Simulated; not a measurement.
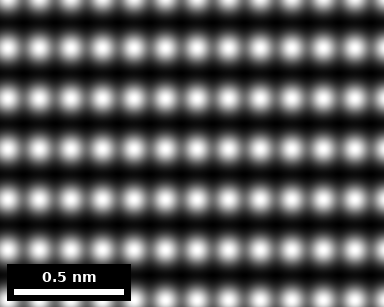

Z-contrast image of Al (P6_3/mmc, No. 194). Simulated incoherent Z contrast: every atom adds Z^1.7 spread by a probe of 0.85 Å full width; channelling and multiple scattering are left out. The probe carries 25 % of its weight in a tail 2.5 times as wide. The display is stretched by a gamma of 0.65; percentages refer to the linear signal. Structure: the input geometry of an electronic-structure calculation (not necessarily at equilibrium); the starting structure was generated, so it need not be a known form of this composition.

Space group P6_3/mmc (No. 194). a = 2.874 Å, b = 2.874 Å, c = 4.595 Å, α = 90.00°, β = 90.00°, γ = 120.00°
```tsv
atom	site	symmetry	x	y	z
Al	2d	-6m2	0.3333	0.6667	0.7500
```

**Which beam direction gives this image, [210], [310], [211] or [100]? (Directions equivalent by symmetry count as one.)**

[210]. The projected cells are 1.44 × 2.30 Å, 90° for [210]; 0.94 × 4.60 Å, 90° for [310]; 2.22 × 2.22 Å, 99° for [211]; 2.49 × 4.60 Å, 90° for [100], and the image repeats as the [210] one does.

Cost: the HSE06 single point behind this (2 atoms in its input) took 78 s (wall time) on 4 threads (processor not recorded). The program was a development build.
